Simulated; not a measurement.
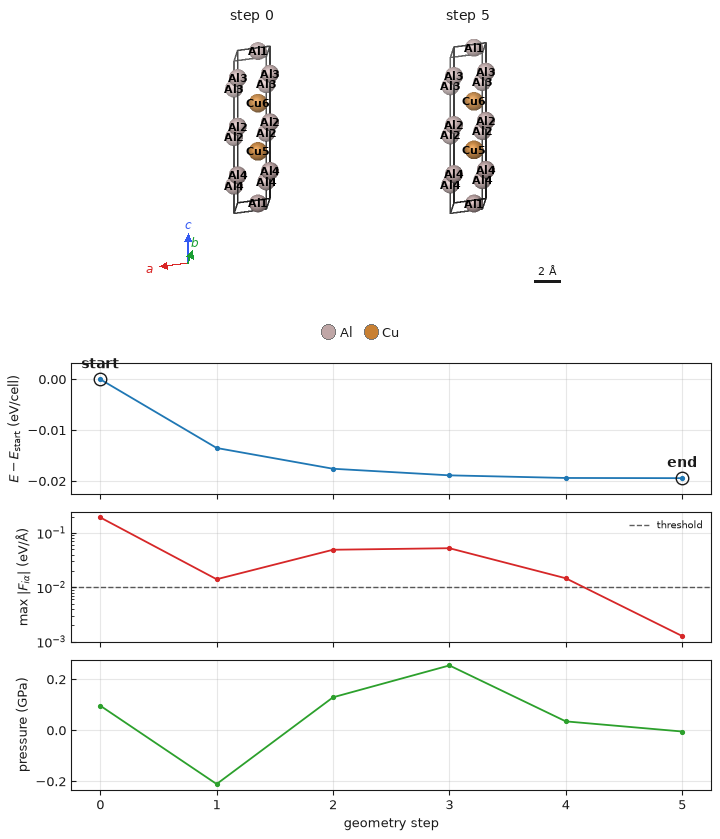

First and last geometry of a relaxation of crystalline Al$_{2}$Cu (a generated structure, set up in P-6m2), with the history of the run. The picture is a spheres-only view of the cell of the calculation, seen from a free direction.

All numbers below come from DFT PBE, scalar-relativistic, plane waves, PAW. Settings: plane-wave cutoff 420 eV; k-point mesh 18 × 18 × 4; occupations gaussian; smearing width 0.1 eV; no spin polarisation; cell and atoms relaxed; force threshold 0.01 eV/Å; at most 80 steps.

### Read the history and describe the run.

The run was cut off at its time limit before it had confirmed the relaxation, so the last structure need not be the relaxed one. After 5 geometry steps the energy has fallen by 19.4 meV per cell of the calculation. Largest force component: 0.19 eV/Å at the start, 0.0013 eV/Å at the end. Pressure: 0.10 GPa at the start and 0.00 GPa at the end. The largest moves relative to the cell, 0.054 Å, are those of Al3 and Al4. Al4 goes along +c. By element the largest moves are Al 0.054 Å, Cu 0.032 Å. Cell: a = b 2.824 → 2.795 Å (−1.0 %), c 12.758 → 13.047 Å (+2.3 %). Volume +0.2 %. Near-neighbour distances that change, for instance: Al1–Al3 2.826 → 2.905 Å, Cu5–Cu5 2.824 → 2.795 Å, Al1–Al1 2.824 → 2.795 Å, Al3–Cu6 2.622 → 2.631 Å. The space group stays P-6m2 (No. 187).

```csv
step,"E − E(0), meV/atom","largest force component, eV/Å","pressure, GPa","volume, Å³/atom"
0,0.00,0.1933,0.10,14.687
1,-2.25,0.0141,-0.21,14.760
2,-2.93,0.0492,0.13,14.714
3,-3.14,0.0525,0.25,14.689
4,-3.23,0.0147,0.04,14.714
5,-3.24,0.0013,0.00,14.716
```

Time and hardware: the PBE cell relaxation behind this (6 atoms in its input) was stopped at its time limit after 6.8 min of wall time on one thread of Intel Xeon at 2.5 GHz (Skylake/Cascade Lake), with a peak memory of 0.52 GiB. Launch command: `dft run input.yaml --threads 1 --pin off --max-ram 2560MiB --backend cpu --events-out ev --progress --plain --runs-dir out`. The host was shared, and the program was a development build.
